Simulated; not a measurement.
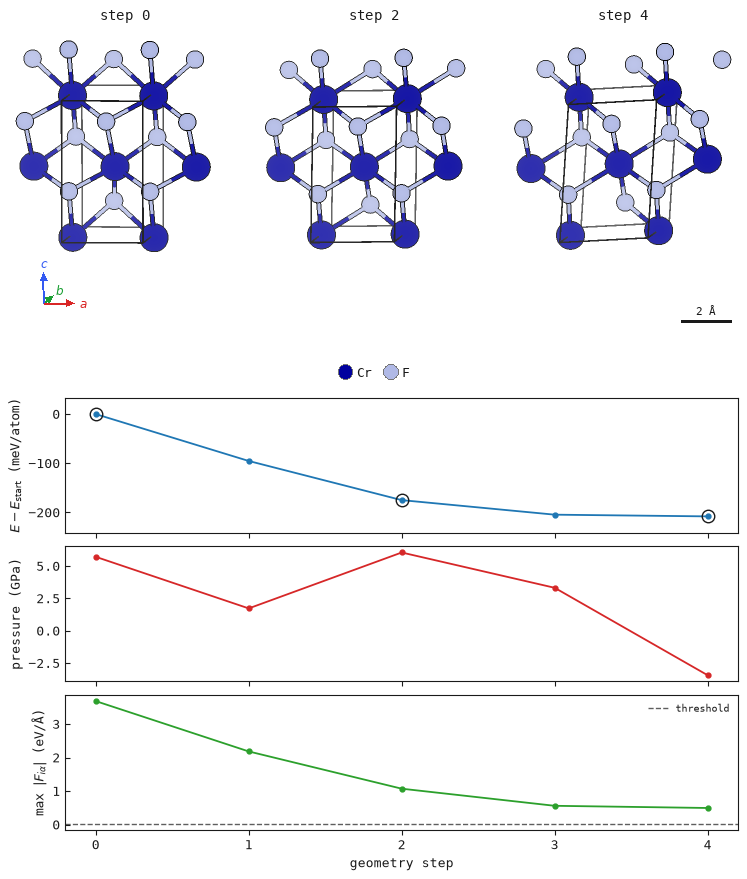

Frames of a relaxation of solid CrF2 (a generated structure, set up in P1) (coarse preliminary run), marked on the history of the run. A ball-and-stick model of the cell of the calculation, seen slightly off an axis.

Method: DFT PBE+D3(BJ), scalar-relativistic, plane waves, PAW. Set-up: plane-wave cutoff 420 eV; k-point mesh 6 × 6 × 4; occupations gaussian; smearing width 0.2 eV; collinear spin; cell and atoms relaxed; force threshold 0.025 eV/Å; at most 60 steps.

What happens along the run?

Answer. The run was cut off at its time limit before it had confirmed the relaxation, so the last structure need not be the relaxed one. After 4 geometry steps the energy has fallen by 208 meV per atom. The largest force component goes from 3.7 to 0.5 eV/Å. The pressure goes from 5.71 to −3.43 GPa. The largest move relative to the cell is that of an F atom, 0.32 Å roughly along [3 0 −1]. Largest moves by element: F 0.32 Å, Cr 0.19 Å. Cell: a 3.315 → 3.603 Å (+8.7 %), b 3.961 → 3.920 Å (−1.0 %), c 5.772 → 5.647 Å (−2.2 %), α 90.6° → 90.9°, β 88.6° → 81.6°, γ 88.7° → 87.6°. Volume +4.1 %. Among the contacts that change: Cr–F 2.224 → 2.583 Å, Cr–F 2.242 → 2.590 Å, Cr–F 2.068 → 2.406 Å, Cr–F 2.350 → 2.020 Å. Bond angles that change, for instance: F–Cr–F 163.6° → 177.7°, F–Cr–F 115.9° → 103.5°, F–Cr–F 113.1° → 101.4°. The space group stays P1 (No. 1). From step 0 to 2: an F atom moves most (0.26 Å), volume −1.2 %, energy −175 meV per atom. From step 2 to 4: an F atom moves most (0.14 Å), volume +5.3 %, energy −33.1 meV per atom.

```
step  E − E(0), meV/atom  largest force component, eV/Å  pressure, GPa  volume, Å³/atom
   0                0.00                         3.6847           5.71           12.622
   1              -95.29                         2.1838           1.73           13.020
   2             -174.88                         1.0729           6.05           12.476
   3             -204.46                         0.5628           3.32           12.744
   4             -207.93                         0.4977          -3.43           13.138
```

The PBE+D3(BJ) cell relaxation behind this (6 atoms in its input) was stopped at its time limit after 4.6 min of wall time on one thread of Arm Neoverse V2, with a peak memory of 0.53 GiB. Launch command: `dft run input.yaml --threads 1 --pin off --max-ram 2560MiB --backend cpu --events-out ev --progress --plain --runs-dir out`. The host was shared with other jobs. The program was a development build.
